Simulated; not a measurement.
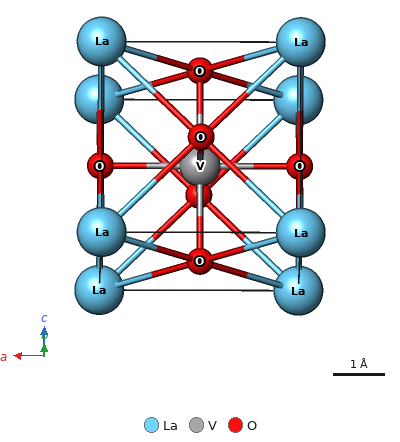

*The input geometry (ball-and-stick view of the cell of the calculation, seen at an oblique angle). An atom can appear more than once, as a periodic image.*

## Run report: LaVO₃, single-point calculation

LaVO₃ (Pm-3m, 5 atoms in the cell), computed with DFT, PBE, plane waves, PAW, spin-polarised.

The structure was built on a prototype by a generator; it need not be a known phase. Some settings of this run were made unusual or wrong on purpose.

**The program's output**
```
band count auto-derived: 30 (N_el = 42.0; filled up to band 21; 27 by the electrons, moments and atoms)
Engine: dft, aarch64-unknown-linux-gnu
Pseudopotentials: kind: paw
Pseudopotential: La, paw, valence charge 11, recommended cutoff 420 eV (normal), La.paw
Pseudopotential: V, paw, valence charge 13, recommended cutoff 420 eV (normal), V.paw
Pseudopotential: O, paw, valence charge 6, recommended cutoff 420 eV (normal), O.paw
Functional definition: PBE
  parameter kappa = 0.804
  parameter beta = 0.06672455060314922
  exchange = pbe_x(kappa = kappa, mu = beta*pi^2/3)
  correlation = pbe_c(beta = beta)
Crystal: 5 atoms, lattice volume = 59.980 Å³
Basis set: ecut = 420 eV, 1189 PW (Γ), exchange–correlation on 54×54×54 points (8 copies of the dense FFT grid, shifted against one another)
Bands: 30, of which v1, the nominal top of the filled ones, is band 21 counted from 1 (20 counted from 0)
Symmetry: 48 space group operations
Space group: Pm-3m (ITA 221), of the structure as read, at distance tolerance 3.9e-5 Å
Magnetic group: BNS 221.92 (UNI 1594), of the structure as read, at distance tolerance 3.9e-5 Å
k-points: 35 of 512
Non-local potential: La, projectors of the file, l = 0: 3, l = 1: 2, l = 2: 2, l = 3: 3
Non-local potential: V, projectors of the file, l = 0: 3, l = 1: 2, l = 2: 3, l = 3: 1
Non-local potential: O, projectors of the file, l = 0: 2, l = 1: 2, l = 2: 1
PAW form: soft (Blöchl's): semilocal exchange-correlation on the pseudo side does not see the compensation charge
PAW one-centre angular grid: La, 590 points (default); XC on 64 Gauss nodes
PAW one-centre angular grid: V, 590 points (default); XC on 64 Gauss nodes
PAW one-centre angular grid: O, 110 points (default); XC on 64 Gauss nodes
Initial density: superposition of atomic densities (chi_scale 0.1, normalization cell, long waves kept (reshape's long-wave potential 0.00 eV rms))
Starting moments: Σ|m| = 1.38 μB on 1 of 5 sites
Initial wavefunctions: pseudopotential atomic-orbital guess
Functional: x = pbe(κ = 0.804, μ = 0.2195149727645171), c = pbe(β = 0.06672455060314922)
SCF iter   1: F=—  HF=-10872.613881 eV  |F-HF|=—  |Δ(HF+E_count)|=         —  Δρ=5.22e-2 (↑5.22e-2 ↓4.72e-2)  dr2=5.70e0  dr2_m=3.44e-1  M=0.754 μB ∫|m|=0.881 μB  β_m=0.30  ethr=3.10e-3  ⟨swp⟩=4.9  Hψ=14842  notcnv=0
automatic band count: the SCF goes on with 38 bands, as 30 were too few: the levels above may hold too much charge
preconditioner: auto → Kerker (q_TF=auto, 2.571 Å⁻¹)  [metal: Δε(μ)=0.026 eV  Ē_g=12.315 eV  σ=1.000 eV  W_gap=0.01  n_scr=18 (ndim 8)  ℏωp=27.1 eV  f_vac=0.000  D(μ)=3.56/eV (n_scr^D=32)]
spin=Collinear: Kerker preconditioning applied to the charge; magnetization (m = ρ↑ − ρ↓) channel mixes plain (no charge-response kernel on spin).
SCF iter   2: F=—  HF=-10872.298947 eV  |F-HF|=—  |Δ(HF+E_count)|=   3.15e-1  Δρ=3.10e-2 (↑1.84e-2 ↓3.10e-2)  dr2=1.24e0  dr2_m=7.31e-2  M=0.978 μB ∫|m|=1.039 μB  β_m=0.30  ethr=3.10e-3  ⟨swp⟩=2.0  Hψ=4121  notcnv=0
SCF iter   3: F=—  HF=-10872.236165 eV  |F-HF|=—  |Δ(HF+E_count)|=   6.28e-2  Δρ=1.71e-2 (↑1.35e-2 ↓1.71e-2)  dr2=2.23e-1  dr2_m=6.25e-2  M=0.928 μB ∫|m|=0.980 μB  β_m=0.30  ethr=2.96e-3  ⟨swp⟩=1.2  Hψ=2803  notcnv=0
SCF iter   4: F=—  HF=-10872.285866 eV  |F-HF|=—  |Δ(HF+E_count)|=   4.97e-2  Δρ=1.30e-2 (↑1.30e-2 ↓1.02e-2)  dr2=1.01e-1  dr2_m=4.64e-2  M=0.893 μB ∫|m|=0.939 μB  β_m=0.30  ethr=5.32e-4  ⟨swp⟩=1.0  Hψ=2987  notcnv=0
SCF iter   5: F=—  HF=-10872.317104 eV  |F-HF|=—  |Δ(HF+E_count)|=   3.12e-2  Δρ=7.75e-3 (↑6.03e-3 ↓7.75e-3)  dr2=2.40e-2  dr2_m=2.26e-2  M=0.900 μB ∫|m|=0.940 μB  β_m=0.30  ethr=2.39e-4  ⟨swp⟩=2.5  Hψ=4269  notcnv=0
SCF iter   6: F=—  HF=-10872.322092 eV  |F-HF|=—  |Δ(HF+E_count)|=   4.99e-3  Δρ=5.61e-3 (↑5.61e-3 ↓5.29e-3)  dr2=3.41e-3  dr2_m=1.53e-2  M=0.883 μB ∫|m|=0.920 μB  β_m=0.30  ethr=5.71e-5  ⟨swp⟩=1.0  Hψ=2753  notcnv=0
SCF iter   7: F=—  HF=-10872.328234 eV  |F-HF|=—  |Δ(HF+E_count)|=   6.14e-3  Δρ=4.75e-3 (↑4.75e-3 ↓4.12e-3)  dr2=3.00e-3  dr2_m=1.03e-2  M=0.867 μB ∫|m|=0.902 μB  β_m=0.30  ethr=8.12e-6  ⟨swp⟩=2.0  Hψ=4091  notcnv=0
SCF iter   8: F=—  HF=-10872.329580 eV  |F-HF|=—  |Δ(HF+E_count)|=   1.35e-3  Δρ=3.42e-3 (↑3.42e-3 ↓3.41e-3)  dr2=1.84e-4  dr2_m=6.34e-3  M=0.860 μB ∫|m|=0.893 μB  β_m=0.30  ethr=7.14e-6  ⟨swp⟩=1.0  Hψ=2664  notcnv=0
Mixer restart at iter 8: flushing history
spin-set hold released at iteration 8 (site moments contracting): the magnetisation degrees of freedom join the quasi-Newton model from the next iteration; the mixer history was flushed
SCF iter   9: F=—  HF=-10872.330537 eV  |F-HF|=—  |Δ(HF+E_count)|=   9.58e-4  Δρ=2.85e-3 (↑2.73e-3 ↓2.85e-3)  dr2=9.78e-5  dr2_m=4.24e-3  M=0.852 μB ∫|m|=0.882 μB  β_m=0.53  ethr=4.37e-7  ⟨swp⟩=2.2  Hψ=3950  notcnv=0
SCF iter  10: F=—  HF=-10872.332459 eV  |F-HF|=—  |Δ(HF+E_count)|=   1.92e-3  Δρ=1.92e-3 (↑1.92e-3 ↓8.14e-4)  dr2=1.66e-3  dr2_m=9.06e-4  M=0.807 μB ∫|m|=0.832 μB  β_m=0.56  ethr=2.33e-7  ⟨swp⟩=2.0  Hψ=4637  notcnv=0
SCF iter  11: F=—  HF=-10872.332618 eV  |F-HF|=—  |Δ(HF+E_count)|=   1.59e-4  Δρ=7.12e-4 (↑6.15e-4 ↓7.12e-4)  dr2=3.25e-5  dr2_m=2.37e-4  M=0.787 μB ∫|m|=0.809 μB  β_m=0.78  ethr=2.33e-7  ⟨swp⟩=2.0  Hψ=4799  notcnv=0
SCF iter  12: F=—  HF=-10872.333321 eV  |F-HF|=—  |Δ(HF+E_count)|=   7.03e-4  Δρ=7.81e-4 (↑7.81e-4 ↓5.02e-4)  dr2=1.01e-4  dr2_m=2.19e-4  M=0.738 μB ∫|m|=0.758 μB  β_m=0.26  ethr=7.73e-8  ⟨swp⟩=2.1  Hψ=4646  notcnv=0
SCF iter  13: F=—  HF=-10872.333664 eV  |F-HF|=—  |Δ(HF+E_count)|=   3.43e-4  Δρ=4.40e-4 (↑4.40e-4 ↓4.29e-4)  dr2=9.67e-6  dr2_m=1.01e-4  M=0.704 μB ∫|m|=0.722 μB  β_m=0.38  ethr=7.73e-8  ⟨swp⟩=2.0  Hψ=4495  notcnv=0
SCF iter  14: F=—  HF=-10872.334296 eV  |F-HF|=—  |Δ(HF+E_count)|=   6.32e-4  Δρ=3.45e-4 (↑3.07e-4 ↓3.45e-4)  dr2=1.52e-5  dr2_m=5.48e-5  M=0.624 μB ∫|m|=0.639 μB  β_m=0.84  ethr=2.30e-8  ⟨swp⟩=3.0  Hψ=5565  notcnv=0
SCF iter  15: F=—  HF=-10872.335075 eV  |F-HF|=—  |Δ(HF+E_count)|=   7.79e-4  Δρ=2.98e-4 (↑2.98e-4 ↓1.78e-4)  dr2=3.35e-5  dr2_m=2.82e-5  M=0.549 μB ∫|m|=0.563 μB  β_m=0.64  ethr=2.30e-8  ⟨swp⟩=2.9  Hψ=5354  notcnv=0
SCF iter  16: F=—  HF=-10872.335270 eV  |F-HF|=—  |Δ(HF+E_count)|=   1.95e-4  Δρ=1.34e-4 (↑8.90e-5 ↓1.34e-4)  dr2=6.81e-6  dr2_m=5.41e-6  M=0.467 μB ∫|m|=0.479 μB  β_m=0.96  ethr=2.30e-8  ⟨swp⟩=3.0  Hψ=5445  notcnv=0
SCF iter  17: F=—  HF=-10872.335345 eV  |F-HF|=—  |Δ(HF+E_count)|=   7.54e-5  Δρ=2.73e-5 (↑1.78e-5 ↓2.73e-5)  dr2=6.40e-7  dr2_m=1.28e-7  M=0.370 μB ∫|m|=0.380 μB  β_m=0.98  ethr=1.62e-8  ⟨swp⟩=3.0  Hψ=5639  notcnv=0
SCF iter  18: F=—  HF=-10872.335347 eV  |F-HF|=—  |Δ(HF+E_count)|=   1.46e-6  Δρ=8.70e-6 (↑7.85e-6 ↓8.70e-6)  dr2=2.47e-7  dr2_m=2.64e-9  M=0.353 μB ∫|m|=0.362 μB  β_m=0.99  ethr=1.52e-9  ⟨swp⟩=3.0  Hψ=4982  notcnv=0
iter 19 did not close the SCF: its close was put off for a magnetic moment that had not settled (scf_convergence_deferred on its scf_iter line)
SCF iter  19: F=-10872.335347 eV  HF=-10872.335347 eV  |F-HF|=1.08e-8  |Δ(HF+E_count)|=   1.69e-8  Δρ=2.83e-6 (↑2.83e-6 ↓1.84e-6)  dr2=1.31e-8  dr2_m=2.78e-10  M=0.353 μB ∫|m|=0.362 μB  β_m=0.94  ethr=2.38e-10  ⟨swp⟩=4.1  Hψ=7656  notcnv=0
SCF iter  20: F=-10872.335347 eV  HF=-10872.335347 eV  |F-HF|=3.84e-9  |Δ(HF+E_count)|=   4.82e-9  Δρ=1.62e-6 (↑1.32e-6 ↓1.62e-6)  dr2=4.69e-9  dr2_m=1.02e-10  M=0.354 μB ∫|m|=0.363 μB  ethr=3.13e-11  ⟨swp⟩=1.0  Hψ=7563  notcnv=0
SCF 1 converged in 20 iterations: F = -10872.335347 eV  dr2 = 4.69e-9
  greatest PAW one-centre occupation: 1.000 electrons in one spin orbital (limit 2), on the V atom at site 1 (counted from 0), in its partial waves of l = 0
```

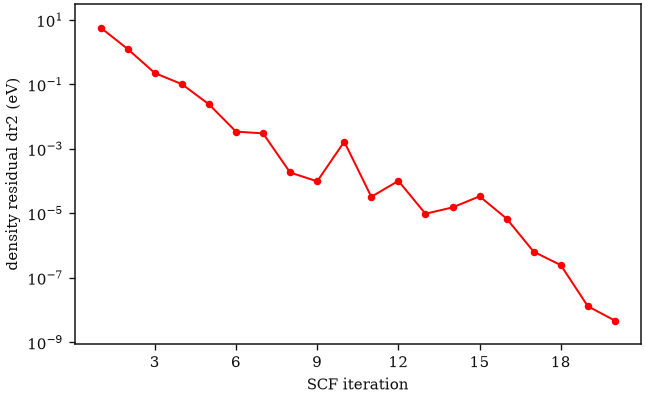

*Convergence of the self-consistent field: density residual dr2 against the SCF iteration.*

The residual falls unevenly and jumps up by a factor of two or more 3 times on the way down.

```
SCF converged after 20 iterations
Magnetization: 0.3539 μB (21.1770 up, 20.8230 down)
Absolute magnetization: 0.3645 μB (∫|ρ↑−ρ↓|, with the PAW one-centre terms)
Spin contamination: 0.0019 ħ² per cell (⟨S²⟩ above its minimum at these occupations)
Per-site moments (μB) at R_I (Å): [(0.003670629817983792, 1.1417655916845626), (0.2578551345757008, 0.807350192405625), (0.0026255918194724626, 0.807350192405625), (0.002625591819472424, 0.807350192405625), (0.0026255918194722744, 0.807350192405625)]
Free energy (F): -10872.335347 eV
Harris-Foulkes:  -10872.335347 eV  (|F-HF|=3.84e-9)
Internal energy: -10871.011622 eV  (E = F + TS)
E sigma→0 (E₀):  -10871.673484 eV
Entropy (-TS):   -1.323725 eV (-264.745 meV/atom)
Fermi energy:    14.802429 eV
--- Per-component energies (eV) ---
  E_band       = -126.917177
  E_kinetic    = 1052.880493
  E_local      = -2363.075279  (includes V_loc(G=0)·N_el)
  E_nonlocal   = 196.811940
  E_hartree    = 975.886391
  E_xc         = -491.417447
  E_vxc        = -595.984888  (∫ρ·V_xc dr)
  E_paw        = -7004.932428  (= ΣΔE_a)
  E_vpaw       = -369.330626  (= ΣTr[D̂ρ^β])
  E_aug_tail   = 0.007480  (compensation charges beyond the density's cutoff)
  E_ewald      = -3237.172773
  E_smearing   = -1.323725  (= −TS)
  E_closure    = -0.000000  (closes the sum)
  Σ components = -10872.335347   (vs F -10872.335347, Δ=0.00e0)
--- Forces (eV/Å), atoms counted from 1 ---
  atom   1  La    -0.00000000     0.00000000    -0.00000000
  atom   2  V      0.00000000    -0.00000000    -0.00000000
  atom   3  O      0.00000000    -0.00000000    -0.00000000
  atom   4  O      0.00000000    -0.00000000     0.00000000
  atom   5  O     -0.00000000    -0.00000000     0.00000000
  max |Σ_I F_I| component: 3.89e-29 eV/Å
--- Stress (GPa, compression-positive) ---
       -1.254238       0.000000       0.000000
        0.000000      -1.254238       0.000000
        0.000000       0.000000      -1.254238
  P = ⅓ Tr σ = -1.2542 GPa (-12.542 kbar)
--- Band table (eV; the first three rows and the last of 70) ---
  k-point 0 ↑: bands = ["-50.6858", "-24.5707", "-24.5707", "-24.5707", "-18.4765", "-5.5806", "-4.5551", "-4.5551", "-2.0892", "-2.0892", "-2.0892", "8.9260", "8.9260", "8.9260", "10.3302", "10.3302", "10.3302", "11.5417", "11.5417", "11.5417", "13.6122", "13.6122", "13.6122", "15.2808", "15.2808", "16.1173", "16.1173", "16.6352", "16.8295", "16.8295", "16.8295", "16.9952", "16.9952", "16.9952", "18.4997", "18.6254", "18.6254", "18.6254"]
  k-point 1 ↑: bands = ["-50.6857", "-24.5755", "-24.5705", "-24.5705", "-18.4672", "-5.6166", "-4.5926", "-4.5485", "-2.0746", "-2.0746", "-1.9513", "8.7430", "8.8882", "8.8882", "10.1487", "10.1497", "10.1497", "11.1003", "11.4287", "11.4287", "13.6346", "13.9339", "13.9339", "15.5039", "15.5557", "16.1274", "16.5220", "16.6511", "16.8202", "16.8202", "16.8679", "16.9683", "16.9683", "17.0204", "18.5643", "18.8495", "18.8495", "18.8965"]
  k-point 2 ↑: bands = ["-50.6856", "-24.5871", "-24.5699", "-24.5699", "-18.4445", "-5.7554", "-4.5824", "-4.5322", "-2.0390", "-2.0390", "-1.6628", "8.3150", "8.7694", "8.7694", "9.7694", "9.8169", "9.8169", "10.2687", "11.2206", "11.2206", "13.6899", "14.5894", "14.5894", "15.9756", "15.9967", "16.2783", "16.6955", "16.7995", "16.7995", "16.9308", "16.9308", "17.0741", "17.1377", "17.2717", "18.4097", "19.3567", "19.3567", "19.9666"]
  k-point 34 ↓: bands = ["-50.3545", "-24.2771", "-24.2771", "-24.2771", "-18.3166", "-4.4431", "-4.4431", "-4.4431", "-2.5821", "-2.5821", "-2.5821", "6.9421", "8.1094", "8.1094", "8.6903", "8.6903", "8.6903", "11.5840", "11.5840", "11.5840", "16.2049", "16.2049", "16.2049", "16.7430", "16.7663", "16.7663", "16.7663", "16.9486", "16.9486", "16.9486", "17.2150", "17.2150", "17.2150", "19.9182", "19.9182", "19.9428", "19.9428", "23.3222"]
```

This output came from the following input.

**The input**
```yaml
crystal:
  lattice:
    - [3.9144251753, 0.0, 0.0]
    - [0.0, 3.9144251753, 0.0]
    - [0.0, 0.0, 3.9144251753]
  atoms:
    - { symbol: La, position: [0.0, 0.0, 0.0] }
    - { symbol: V, position: [0.5, 0.5, 0.5], spin: 1.38 }
    - { symbol: O, position: [0.0, 0.5, 0.5] }
    - { symbol: O, position: [0.5, 0.5, 0.0] }
    - { symbol: O, position: [0.5, 0.0, 0.5] }
basis:
  ecutwfc: 420
kpoints:
  mp_grid: { grid: [8, 8, 8] }
hamiltonian:
  xc: pbe
scf:
  occupations: { method: gaussian, width: 1.0 }
  lower_state_search: "off"
  max_iter: 60
output:
  forces: true
  eigenvalues: true
  stress: true
magnetization:
  spin_polarized: true
```

Run as:
```bash
dft run input.yaml --threads 8 --pin off --max-ram 14336MiB --backend cpu --events-out ev --progress --plain --runs-dir out
```

**What the run reported**

```csv
quantity,value
outcome,converged
space group (tolerance 0.01 Å),Pm-3m (221)
electrons treated,42
free energy,−10872.3353 eV
Fermi energy,14.802 eV
gap on the k-point mesh,none (metallic)
net moment of the cell,0.35 μB
integrated absolute moment,0.36 μB
pressure,−1.25 GPa
largest force (length of the vector),under 0.001 eV/Å
hardware,"8 threads of Arm Neoverse V2, 24 GiB of memory available, shared host"
wall time,2.7 s (CPU time 19 s)
peak memory,0.43 GiB
```

**What went wrong**

The input was spoiled on purpose: a smearing of electronvolts (`scf.occupations`). So wide a smearing fills empty bands and washes out gaps and moments. The program still converged, but the numbers can't be taken as results for the intended system.
